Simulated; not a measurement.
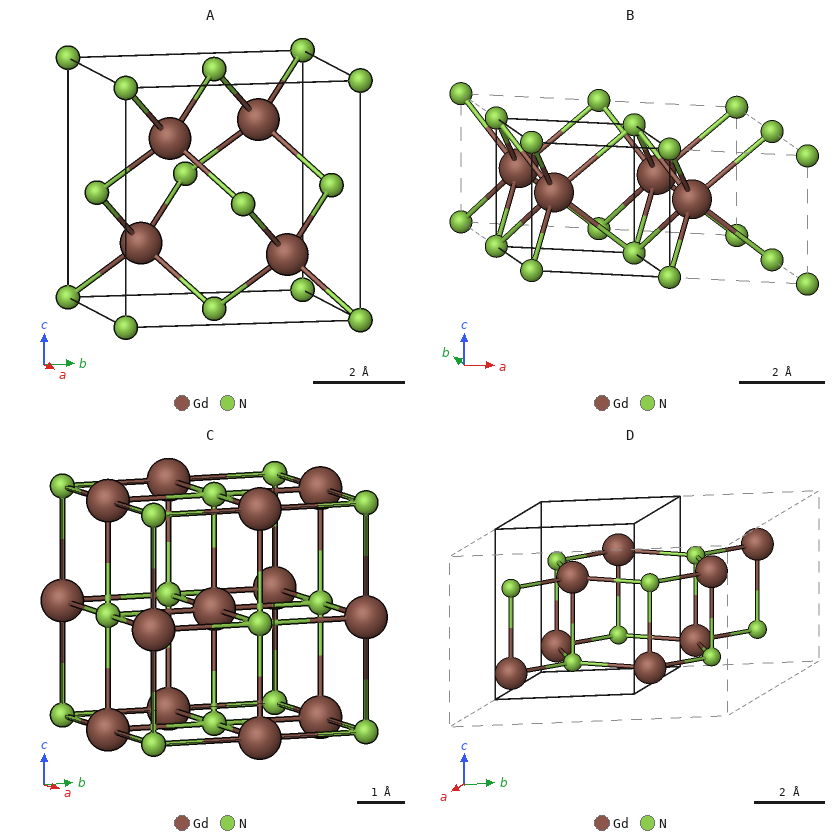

Four structures of GdN, each relaxed to rest (conventional cells in solid outline, small ones repeated, each panel with its own scale). Method: DFT PBE, scalar-relativistic, plane waves, PAW, with collinear spins.

What are the structures shown?

Answer. A: zinc blende (sphalerite type), F-43m; B: tungsten carbide (WC) type, P-6m2; C: rock salt (NaCl type), Fm-3m; D: 4 atoms a cell on a primitive hexagonal lattice, P6_3/mmc.

Rank them by energy, lowest first.

Answer. C, then D (+80 meV/atom), A (+189 meV/atom) and B (+407 meV/atom), energies at zero smearing.

Collect the results in a table.

Answer.
| panel | structure | E − E(lowest) (meV/atom) | volume (Å³/atom) | gap (eV) |
| --- | --- | --- | --- | --- |
| C | Fm-3m | 0 | 15.5 | metal |
| D | P6_3/mmc | 80 | 18.1 | 0.75 |
| A | F-43m | 189 | 19.0 | 1.17 |
| B | P-6m2 | 407 | 15.5 | metal |

Some of these may be structure types tried for this composition rather than known phases, and the most stable form need not be among them. Gaps are taken on the k-mesh, the band path or extra points of each run.

Wall times: PBE single point (2 atoms), 8.9 s on 2 threads of Intel Xeon Platinum 8259CL (Skylake/Cascade Lake); PBE cell relaxation (2 runs, 2 atoms), 41 s to 7.7 min each on one thread of AMD EPYC (Zen 3); PBE elastic-constant run (4 atoms), 7.5 min on 4 threads of Arm Neoverse V2. Each time covers all that its run computed. The hosts were shared, and the program was a development build.
